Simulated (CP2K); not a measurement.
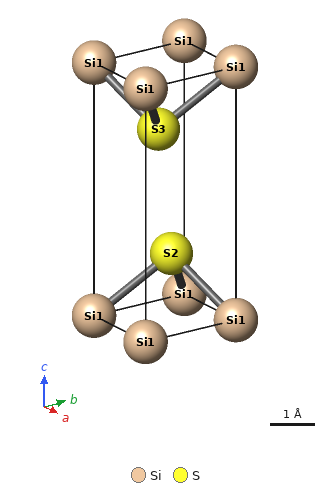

Fig. 1: The structure as given in the input (ball-and-stick view of the cell of the calculation, seen slightly off an axis; atoms are numbered from 1 in the order of the input). An atom can appear more than once, as a periodic image.

**SiS$_{2}$: single-point calculation**

The run: single-point calculation of SiS$_{2}$ (P-3m1, 3 atoms in the cell). Method and program: with the settings of its input (CP2K 2026.2).

The structure was built on a prototype by a generator. Some settings of this run were made unusual or wrong on purpose. The geometry comes from this level: r2scan-rvv10.

What the program printed:
```
wfzkon

 CP2K| version string:                                       CP2K version 2026.2
 CP2K|            -lib tblite libvori libbqb
 CP2K| Input file name                                                   run.inp

 GLOBAL| Force Environment number                                              1
 GLOBAL| Cholesky decomposition library                                ScaLAPACK
 GLOBAL| Direct generalized diagonalization requested                          F
 GLOBAL| Matrix multiplication library                                 ScaLAPACK

 GENERATE|  Preliminary Number of Bonds generated:                             0
 GENERATE|  Achieved consistency in connectivity generation.

 *******************************************************************************
 *******************************************************************************
 **                                                                           **
 **     #####                         ##              ##                      **
 **    ##   ##            ##          ##              ##                      **
 **   ##     ##                       ##            ######                    **
 **   ##     ##  ##   ##  ##   #####  ##  ##   ####   ##    #####    #####    **
 **   ##     ##  ##   ##  ##  ##      ## ##   ##      ##   ##   ##  ##   ##   **
 **   ##  ## ##  ##   ##  ##  ##      ####     ###    ##   ######   ######    **
 **    ##  ###   ##   ##  ##  ##      ## ##      ##   ##   ##       ##        **
 **     #######   #####   ##   #####  ##  ##  ####    ##    #####   ##        **
 **           ##                                                    ##        **
 **                                                                           **
 **                                                ... make the atoms dance   **
 **                                                                           **
 **                      J. Chem. Phys. 152, 194103 (2020)                    **
 **                                                                           **
 *******************************************************************************

 *** available. The full set of unoccupied MOs will be used. Use           ***
 *** 'ADDED_MOS -1' to always use all available MOs and to get rid of this ***
 *** warning.                                                              ***

 TOTAL NUMBERS AND MAXIMUM NUMBERS

  Total number of            - Atomic kinds:                                   2
                             - Atoms:                                          3
                             - Shell sets:                                     3
                             - Shells:                                         6
                             - Primitive Cartesian functions:                 12
                             - Cartesian basis functions:                     12
                             - Spherical basis functions:                     12

  Maximum angular momentum of- Orbital basis functions:                        1
                             - Local part of the GTH pseudopotential:          0
                             - Non-local part of the GTH pseudopotential:      2

 SCF PARAMETERS         Density guess:                                    ATOMIC
                        --------------------------------------------------------
                        max_scf:                                              80
                        max_scf_history:                                       0
                        max_diis:                                              4
                        --------------------------------------------------------
                        eps_scf:                                        1.00E-06
                        eps_scf_history:                                0.00E+00
                        eps_diis:                                       1.00E-01
                        eps_eigval:                                     1.00E-05
                        --------------------------------------------------------
                        level_shift [a.u.]:                             0.000000
                        added MOs                                         4    0
                        --------------------------------------------------------
                        Mixing method:                            BROYDEN_MIXING
                                                charge density mixing in g-space
                        --------------------------------------------------------
                        Smear method:                                FERMI_DIRAC
                        Electronic temperature [K]:                        232.0
                        Electronic temperature [a.u.]:                  7.35E-04
                        Accuracy threshold:                             1.00E-10
                        --------------------------------------------------------
                        No outer SCF

 Extrapolation method: initial_guess

 Number of electrons:                                                         16
 Number of occupied orbitals:                                                  8
 Number of molecular orbitals:                                                12

 Number of orbital functions:                                                 12
 Number of independent orbital functions:                                     12

 SCF WAVEFUNCTION OPTIMIZATION

  ------------------------------------------------------------------------------
     1 NoMix/Diag. 0.30E+00    0.1     0.75150016       -24.0414233740 -2.40E+01
     2 Broy./Diag. 0.30E+00    0.1     0.01752653       -24.4383239315 -3.97E-01
     3 Broy./Diag. 0.30E+00    0.1     0.04517209       -24.1318067750  3.07E-01
     4 Broy./Diag. 0.30E+00    0.1     0.00118875       -24.1024241078  2.94E-02
     5 Broy./Diag. 0.30E+00    0.1     0.00267173       -24.0749561725  2.75E-02
     6 Broy./Diag. 0.30E+00    0.1     0.00149096       -24.0738514674  1.10E-03
     7 Broy./Diag. 0.30E+00    0.1     0.00014444       -24.0749527717 -1.10E-03
     8 Broy./Diag. 0.30E+00    0.1     0.00009838       -24.0751518818 -1.99E-04
     9 Broy./Diag. 0.30E+00    0.1     0.00000126       -24.0750674782  8.44E-05
    10 Broy./Diag. 0.30E+00    0.1     0.00000128       -24.0751024887 -3.50E-05
    11 Broy./Diag. 0.30E+00    0.1     0.00000047       -24.0751003845  2.10E-06

  *** SCF run converged in    11 steps ***

  Electronic density on regular grids:        -15.9998969679        0.0001030321
  Core density on regular grids:               15.9997310470       -0.0002689530
  Total charge density on r-space grids:       -0.0001659210
  Total charge density g-space grids:          -0.0001659210

  Overlap energy of the core charge distribution:               0.00000000002642
  Self energy of the core charge distribution:                -58.61709958937729
  Core Hamiltonian energy:                                     15.17040364267923
  Hartree energy:                                              25.48308087356015
  Exchange-correlation energy:                                 -6.11148531140132
  Electronic entropic energy:                                  -0.00000000000000
  Fermi energy:                                                 0.30417364879339

  Total energy:                                               -24.07510038451281
  Total energy (extrapolated to T->0):                        -24.07510038451281

 KPOINTS| Band Structure Calculation
 KPOINTS| Number of k-point sets                                               8
 KPOINTS| Number of added MOs/bands                                            6
 KPOINTS| Number of k-points in set    1                                       1
 KPOINTS| In units of b-vector [2pi/Bohr]
 KPOINTS| Special point     1 not specifi     0.000000     0.000000     0.000000
 KPOINTS| Time for k-point line                                            0.001
 KPOINTS| Number of k-points in set    2                                       1
 KPOINTS| In units of b-vector [2pi/Bohr]
 KPOINTS| Special point     1 not specifi     0.500000     0.000000     0.000000
 KPOINTS| Time for k-point line                                            0.001
 KPOINTS| Number of k-points in set    3                                       1
 KPOINTS| In units of b-vector [2pi/Bohr]
 KPOINTS| Special point     1 not specifi     0.333333     0.333333     0.000000
 KPOINTS| Time for k-point line                                            0.001
 KPOINTS| Number of k-points in set    4                                       1
 KPOINTS| In units of b-vector [2pi/Bohr]
 KPOINTS| Special point     1 not specifi     0.000000     0.000000     0.500000
 KPOINTS| Time for k-point line                                            0.001
 KPOINTS| Number of k-points in set    5                                       1
 KPOINTS| In units of b-vector [2pi/Bohr]
 KPOINTS| Special point     1 not specifi     0.500000     0.000000     0.500000
 KPOINTS| Time for k-point line                                            0.001
 KPOINTS| Number of k-points in set    6                                       1
 KPOINTS| In units of b-vector [2pi/Bohr]
 KPOINTS| Special point     1 not specifi     0.333333     0.333333     0.500000
 KPOINTS| Time for k-point line                                            0.001
 KPOINTS| Number of k-points in set    7                                       1
 KPOINTS| In units of b-vector [2pi/Bohr]
 KPOINTS| Special point     1 not specifi     0.000000     0.145833    -0.072917
 KPOINTS| Time for k-point line                                            0.001
 KPOINTS| Number of k-points in set    8                                       1
 KPOINTS| In units of b-vector [2pi/Bohr]
 KPOINTS| Special point     1 not specifi     0.000000     0.484375     0.205729
 KPOINTS| Time for k-point line                                            0.001

 ENERGY| Total FORCE_EVAL ( QS ) energy [hartree]            -24.075095271937446

 FORCES| Atomic forces [hartree/bohr]
 FORCES|   Atom     x               y               z               |f|
 FORCES|      1 -1.13725363E-11 -6.11111084E-10 -1.66183784E-08   1.66296148E-08
 FORCES|      2  1.96616652E-04 -1.12766358E-04  9.45537738E-02   9.45540455E-02
 FORCES|      3 -1.96616642E-04  1.12766993E-04 -9.45537572E-02   9.45540289E-02
 FORCES| Sum    -1.45222590E-12  2.37214420E-11 -5.59263469E-11
 FORCES| Total atomic force                                       6.07665372E-11

 STRESS| Analytical stress tensor [bar]
 STRESS|                        x                   y                   z
 STRESS|      x        2.16077511610E+05  -6.68557640682E+03   4.56266336027E+02
 STRESS|      y       -6.68557640682E+03   2.08355030852E+05  -2.60755063142E+02
 STRESS|      z        4.56266336027E+02  -2.60755063142E+02   5.02297626635E+05
 STRESS| 1/3 Trace                                             3.08910056366E+05
 STRESS| Determinant                                           2.25913517334E+16

 STRESS| Eigenvectors and eigenvalues of the analytical stress tensor [bar]
 STRESS|                        1                   2                   3
 STRESS| Eigenvalues   2.04495771932E+05   2.19935792452E+05   5.02298604713E+05
 STRESS|      x           0.499936058101      0.866060810444      0.001615680847
 STRESS|      y           0.866062317476     -0.499935204572     -0.000923838428
 STRESS|      z          -0.000007635477     -0.001861140441      0.999998268047
```

This output came from the following input.

Input file:
```
&GLOBAL
 PROJECT run
 RUN_TYPE ENERGY_FORCE
 PRINT_LEVEL LOW
&END GLOBAL
&FORCE_EVAL
 METHOD QS
 STRESS_TENSOR ANALYTICAL
 &DFT
  BASIS_SET_FILE_NAME BASIS_MOLOPT
  POTENTIAL_FILE_NAME GTH_POTENTIALS
  &QS
   EXTRAPOLATION USE_GUESS
  &END QS
  &MGRID
   CUTOFF 30
   REL_CUTOFF 50
  &END MGRID
  &XC
   &XC_FUNCTIONAL PBE
   &END XC_FUNCTIONAL
  &END XC
  &KPOINTS
   SCHEME MONKHORST-PACK 5 5 3
   SYMMETRY F
   FULL_GRID F
  &END KPOINTS
  &SCF
   ADDED_MOS 9
   EPS_SCF 1e-6
   MAX_SCF 80
   &DIAGONALIZATION
   &END DIAGONALIZATION
   &MIXING
    METHOD BROYDEN_MIXING
    ALPHA 0.3
   &END MIXING
   &SMEAR
    METHOD FERMI_DIRAC
    ELECTRONIC_TEMPERATURE [K] 232
   &END SMEAR
   &PRINT
    &ITERATION_INFO
    &END ITERATION_INFO
   &END PRINT
  &END SCF
  &PRINT
   &BAND_STRUCTURE
    FILE_NAME bands.bs
    ADDED_MOS 6
    &KPOINT_SET
     UNITS B_VECTOR
     SPECIAL_POINT 0.00000000 0.00000000 0.00000000
     NPOINTS 0
    &END KPOINT_SET
    &KPOINT_SET
     UNITS B_VECTOR
     SPECIAL_POINT 0.50000000 0.00000000 0.00000000
     NPOINTS 0
    &END KPOINT_SET
    &KPOINT_SET
     UNITS B_VECTOR
     SPECIAL_POINT 0.33333333 0.33333333 0.00000000
     NPOINTS 0
    &END KPOINT_SET
    &KPOINT_SET
     UNITS B_VECTOR
     SPECIAL_POINT 0.00000000 0.00000000 0.50000000
     NPOINTS 0
    &END KPOINT_SET
    &KPOINT_SET
     UNITS B_VECTOR
     SPECIAL_POINT 0.50000000 0.00000000 0.50000000
     NPOINTS 0
    &END KPOINT_SET
    &KPOINT_SET
     UNITS B_VECTOR
     SPECIAL_POINT 0.33333333 0.33333333 0.50000000
     NPOINTS 0
    &END KPOINT_SET
    &KPOINT_SET
     UNITS B_VECTOR
     SPECIAL_POINT 0.00000000 0.14583300 -0.07291700
     NPOINTS 0
    &END KPOINT_SET
    &KPOINT_SET
     UNITS B_VECTOR
     SPECIAL_POINT 0.00000000 0.48437500 0.20572900
     NPOINTS 0
    &END KPOINT_SET
   &END BAND_STRUCTURE
  &END PRINT
 &END DFT
 &SUBSYS
  &CELL
   A 3.28113772 0.00000000 0.00000000
   B -1.64056886 2.84154862 0.00000000
   C 0.00000000 0.00000000 5.89253715
  &END CELL
  &COORD
   SCALED
   Si -0.00000000 -0.00000000 0.00000000
   S 0.33333333 0.66666667 0.22288938
   S 0.66666667 0.33333333 0.77711062
  &END COORD
  &KIND Si
   BASIS_SET SZV-MOLOPT-SR-GTH
   POTENTIAL GTH-PBE
  &END KIND
  &KIND S
   BASIS_SET SZV-MOLOPT-SR-GTH
   POTENTIAL GTH-PBE
  &END KIND
 &END SUBSYS
 &PRINT
  &STRESS_TENSOR
  &END STRESS_TENSOR
  &FORCES
  &END FORCES
 &END PRINT
&END FORCE_EVAL
```

Run as:
```bash
cp2k.psmp -i run.inp
```

Outcome:

- outcome: converged
- space group (tolerance 0.01 Å): P-3m1 (164)
- electrons treated: 16
- free energy: −655.1167 eV
- band gap: 2.95 eV
- pressure: 30.89 GPa
- largest force (length of the vector): 4.862 eV/Å
- hardware: 2 threads of Arm Neoverse V2, 24 GiB of memory available, shared host
- wall time: 1.3 s (CPU time 2.3 s)
- peak memory: 0.14 GiB

What went wrong:

Some settings of this run were drawn to be unusual or wrong. It converged; results that depend on the unusual settings are not reference values.
